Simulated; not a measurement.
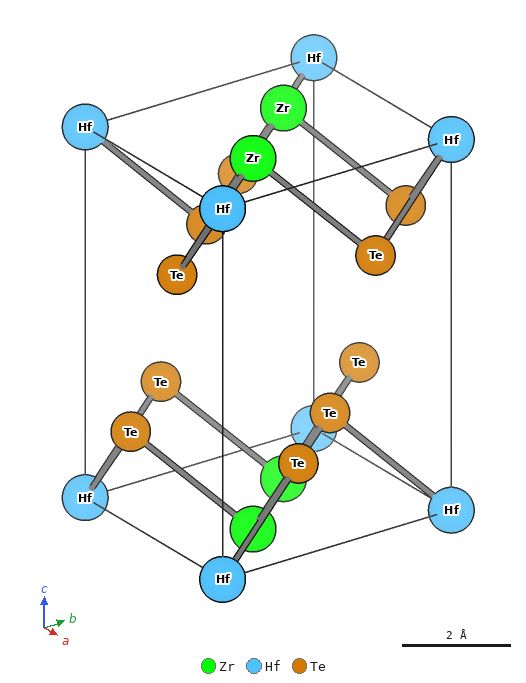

We look at a ball-and-stick model of the crystal slightly off an axis. Atoms at the boundary of the conventional unit cell (the box) are drawn once for each face, edge or corner they touch. Cell: a = 6.89 Å, b = 6.89 Å, c = 7.11 Å, α = 90.00°, β = 90.00°, γ = 120.00°.

Starting structure: a structure type filled with these elements by a generator (whether the compound takes this form wasn't checked). Earlier steps of the study, as a rule a relaxation of our own, may have changed the cell and positions, so they can lie some per cent off the listed ones. The program was used for an electronic-structure calculation on it.

### Characterise what is shown.

The structure is one of HfZr$_{2}$Te$_{6}$. It is primitive hexagonal, space group P-31m (No. 162). It has 9 atoms to the cell (1 Hf, 2 Zr, 6 Te). Around each Zr lie six Te in an octahedral arrangement at about 2.9 Å. About every Hf there are six Te in an octahedral arrangement at about 2.9 Å. The neighbours of Te are two Zr and one Hf in a trigonal pyramidal arrangement (about 2.9 Å to Zr, 2.9 Å to Hf). The contacts within bonding distance build HfZr2Te6 layers parallel to (001).

Method used: DFT r2SCAN, scalar-relativistic, plane waves, PAW. It ran with plane-wave cutoff 500 eV, a 6×6×6 mesh of k-points, Gaussian smearing of 0.1 eV, no spin polarisation.

### Metal or not?

No gap: in this calculation bands cross the Fermi level.

### What does a Bader analysis give?

Hf +1.81 e; Zr +1.78 e; Te -0.89 e.

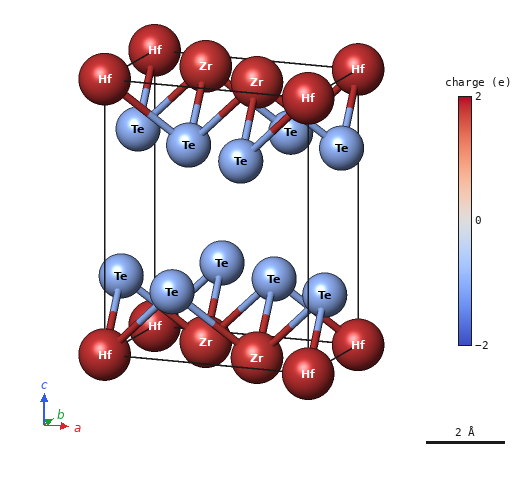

The atoms coloured by those charges. The run's cell of 9 atoms is drawn.

### Can this geometry be taken as optimised?

No. The largest force is 0.14 eV/Å, on Te. The pressure is -0.1 GPa, close to zero. The stress isn't hydrostatic: its largest component is 1.0 GPa in size.

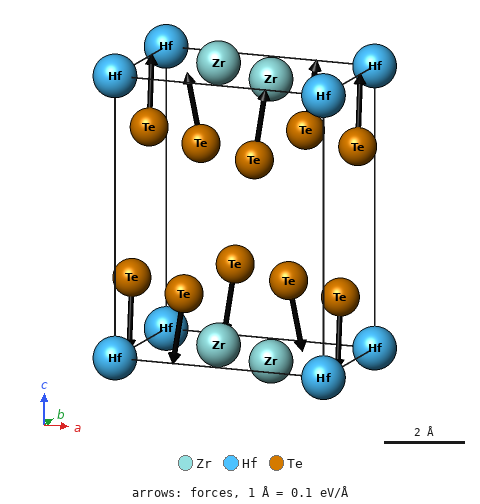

The forces as arrows. The run's cell of 9 atoms is drawn.

The r2SCAN single point behind this (9 atoms in its input) took 2.5 min of wall time on 4 threads of Arm Neoverse V1, with a peak memory of 3.4 GiB. Command: `dft run input.yaml --threads 4 --pin off --max-ram 8192MiB --backend cpu --events-out ev --progress --plain --runs-dir out`. The host was shared with other jobs. The program was a development build.
